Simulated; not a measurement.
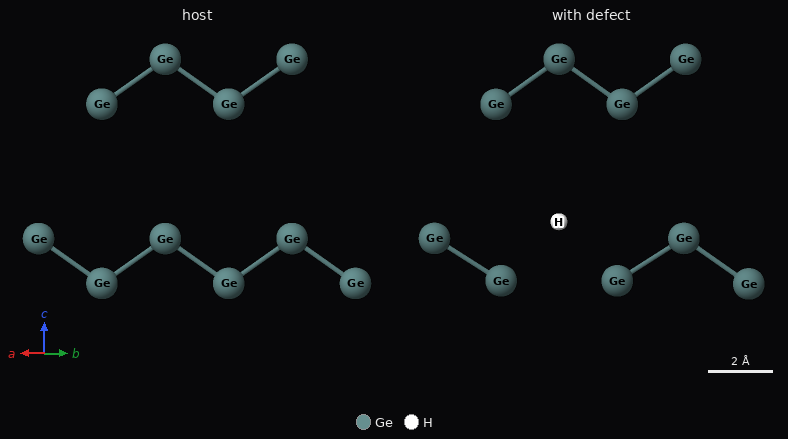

Left: perfect Ge. Right: the same region with a pair of point defects, after relaxing the atoms in a supercell of 64 sites. A ball-and-stick model of the atoms within 6.0 Å of one point, in a slice 3.4 Å thick across the line of sight, seen along [110].

All numbers below come from DFT, PBEsol, PAW, plane waves. (plane-wave cutoff 420 eV; k-point mesh 1 × 1 × 1; mesh shifted by (0.25, 0.25, 0.25); no spin polarisation) Fermi-Dirac smearing of 0.01 eV. A uniform background neutralises the charged cell. The axes drawn are those of the host's conventional cell.

Question: What kind of defect was made?

Answer: A germanium atom is taken out (a vacancy) and an extra hydrogen atom is put between the host's atoms (an interstitial), the two sites 2.0 Å apart.

The charge state of the cell is +1.

Question: What does the relaxation do around it?

Answer: Around the empty Ge site the host had 4 Ge at 2.46 Å; after relaxation the nearest atoms are 1 H at 0.92 Å. The H atom starts at a place that has, in the undisturbed host, about 1 Ge at 2.05 Å around it and ends with 1 Ge at 1.57 Å. Of the host's atoms, a germanium atom moves furthest from its site, by 0.20 Å. The H atom itself moves about 1.92 Å from where it was put, the exact value depending on how a shift of the host is counted.

Limits of the set-up: the cell is charged, on a uniform background, and energies carry no finite-size correction.

Cost: the PBEsol relaxation behind this (64 atoms in its input) took 18 s on one NVIDIA GB300 GPU, with 8 threads of Arm Neoverse V2. The command was `dft run in.yaml --threads 8 --pin off --max-ram 118750MiB --runs-dir r --events-out ev --progress --plain --backend cuda --devices 0,`. The machine was shared, and the program was a development build.
